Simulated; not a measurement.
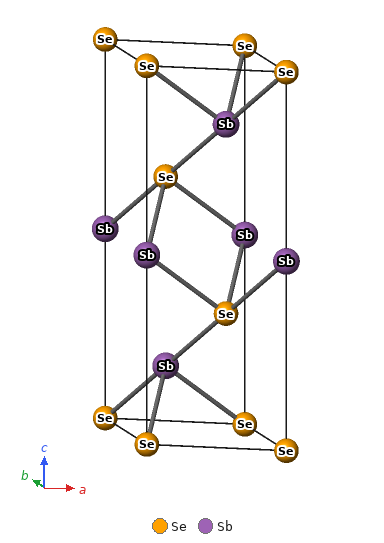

This ball-and-stick model is shown slightly off an axis. One conventional unit cell is framed, with atoms on its boundary repeated. Cell: a = 4.10 Å, b = 4.10 Å, c = 11.03 Å, α = 90.00°, β = 90.00°, γ = 120.00°.

What is drawn is a generated cell, made by putting these elements into a known structure type (the compound may or may not exist in this form); it hasn't been relaxed. An electronic-structure calculation with the program was run on it.

Q: Summary of the structure:

A: It has the composition SbSe. Its lattice is rhombohedral (trigonal R), its space group R-3m (No. 166). With Z = 3, the cell contains 3 Sb, 3 Se. The Se atoms are each bonded to six Sb in an octahedral arrangement at about 3.0 Å. The coordination shell of Sb holds six Se in an octahedral arrangement at about 3.0 Å. The bonds build a three-dimensional framework.

Level of theory and settings: unnamed code, DFT, PAW plane waves, HSE06, spin-orbit, 420 eV cutoff, k-points about 0.62 Å⁻¹ apart, Fermi-Dirac smearing of 0.1 eV, no moments seeded, so the run stays non-magnetic, spinor wavefunctions.

Q: What is the band gap, if any?

A: No gap: in this calculation bands cross the Fermi level.

Q: Give the Bader charge of each element.

A: Sb +0.64 e; Se -0.64 e.

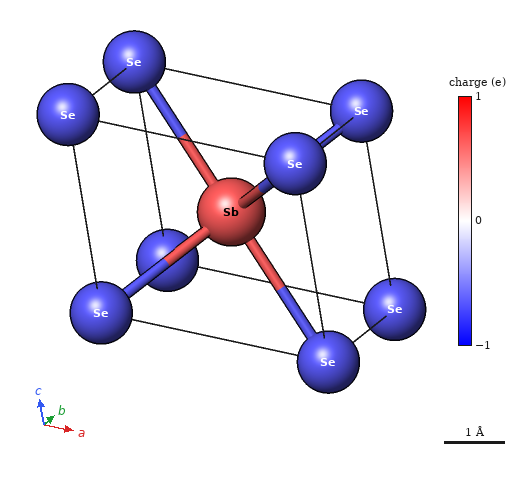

The atoms coloured by those charges. The run's cell of 2 atoms is drawn, so axes and origin can differ from the first picture.

Q: Is this an equilibrium geometry for the method given?

A: No. All forces vanish to within 0.01 eV/Å. The pressure is -1.7 GPa, so the cell would contract. The stress isn't hydrostatic: its largest component is 2.7 GPa in size.

The run behind this (2 atoms in its input) took 50 s of wall time on 2 threads (processor not recorded). The program was a development build.
